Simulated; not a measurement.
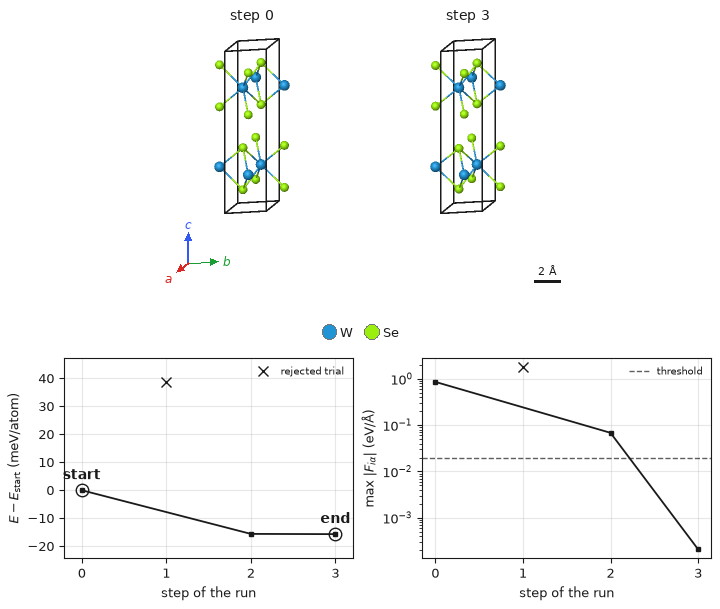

First and last geometry of a relaxation of solid WSe2 (a generated structure, set up in P6_3/mmc), with the history of the run. Style: ball-and-stick. Shown: the cell of the calculation, slightly off an axis.

Computed with an electronic-structure code, DFT, PBE, plane-wave PAW, default files, scalar-relativistic. Set-up: plane-wave cutoff 420 eV; k-point mesh 15 × 15 × 4; occupations fermi dirac; smearing width 0.02 eV; collinear spin; atoms relaxed in a fixed cell; force threshold 0.02 eV/Å; at most 60 steps.

**Read the history and describe the run.**

It converged. Over 2 accepted moves (3 points after the start) the energy falls by 15.7 meV per atom. The largest force component goes from 0.86 to 0.00021 eV/Å. The line search rejected the trial step at point 1 of the run, counted from 0. The largest moves, 0.053 Å, are those of Se atoms. W stays in place. The lattice vectors keep their values. Some distances before and after: Se–W 2.587 → 2.552 Å. The space group stays P6_3/mmc (No. 194). The program noted that the starting moments weren't kept. Cost: 2.6 min on 1 thread of Intel(R) Xeon(R) 6975P-C (Granite Rapids) (shared host), peak memory 1.2 GiB.

```json
{"step": "0", "E − E(0), meV/atom": "0.00", "largest force component, eV/Å": "0.8624", "note": ""}
{"step": "1", "E − E(0), meV/atom": "38.67", "largest force component, eV/Å": "1.8178", "note": "rejected"}
{"step": "2", "E − E(0), meV/atom": "-15.60", "largest force component, eV/Å": "0.0684", "note": ""}
{"step": "3", "E − E(0), meV/atom": "-15.69", "largest force component, eV/Å": "0.0002", "note": ""}
```
